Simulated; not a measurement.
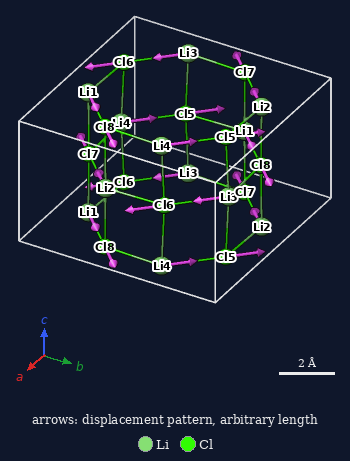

Phonons of solid LiCl (a generated structure), space group I4/mcm (No. 140), at the zone centre. The optical levels lie at 52, 114, 116, 150 (×5), 164 (×2), 171, 194, 201, 212, 234, 275 (×2), 300 (×2), 318, 367 cm⁻¹. One mode is drawn. The pink arrows give the relative displacements of the atoms. Style: ball-and-stick. Shown: the conventional cell (2 times the calculation's cell), from a free direction. Lengths and directions refer to the drawn axes.

All numbers below come from DFT PBE, scalar-relativistic, plane waves, PAW. Set-up: plane-wave cutoff 420 eV; k-point mesh 6 × 6 × 6; occupations fixed; no spin polarisation.

Frequencies are those without the non-analytic (LO–TO) term.

### Which of these frequencies is the drawn mode's?

The level at 194 cm⁻¹. This is the A₁g mode, optical level 7 of 14, counted from below (close levels taken together), Raman-active by symmetry. Atoms of one kind move against one another, with no net shift of any sublattice; it mainly bends the Cl–Li bonds; the kinetic energy is shared as Cl 87 %, Li 13 %.

Run time: a run of the PBE phonon calculation behind this took 8.2 min (wall time) on 4 threads of Intel Xeon Platinum 8259CL (Skylake/Cascade Lake), with a peak memory of 2.6 GiB. The host was shared with other jobs. The program was a development build.
